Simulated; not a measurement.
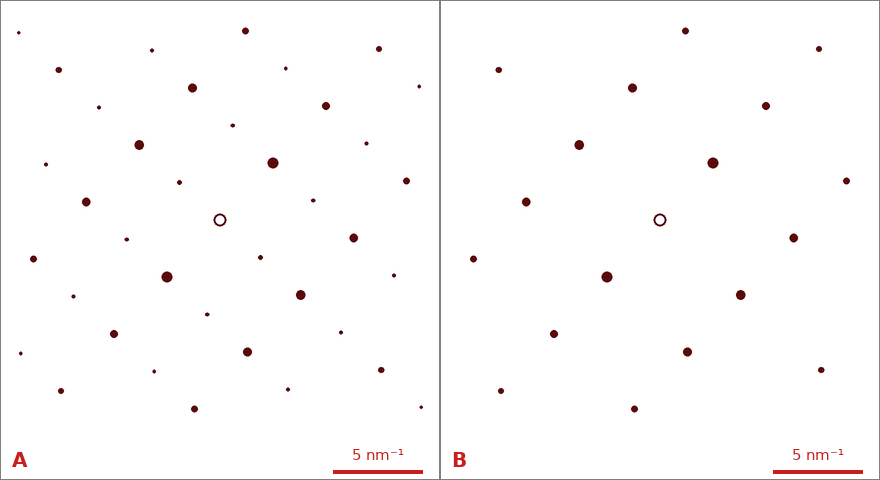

Two kinematic electron diffraction simulations (200 kV, B = 0.5 Å²) along [110] of HfRu, space group Pm-3m (No. 221), a = 3.23 Å. In one, Ru and Hf are ordered as in the structure; in the other they share their sites at random (average scattering factor, positions unchanged, diffuse scattering left out). Structure: coordinates from a relaxation with DFT, PAW plane waves, r2scan; the starting structure was generated, so it need not be a known form of this composition.

Q: Which pattern belongs to the ordered crystal, and which reflections tell?

A: A is ordered. It has superlattice reflections such as 0 0 1, 1 -1 -1, 1 -1 1 (d = 3.23 Å for the first), whose structure factor is proportional to f(Ru) − f(Hf); they vanish when the two elements are mixed, because the mixed crystal has a smaller primitive cell, and only the fundamental reflections remain.

Timing: the run behind this (2 atoms in its input) took 22 s on 2 threads of Arm Neoverse V2, with a peak memory of 0.45 GiB. The host was shared with other jobs. The program was a development build.
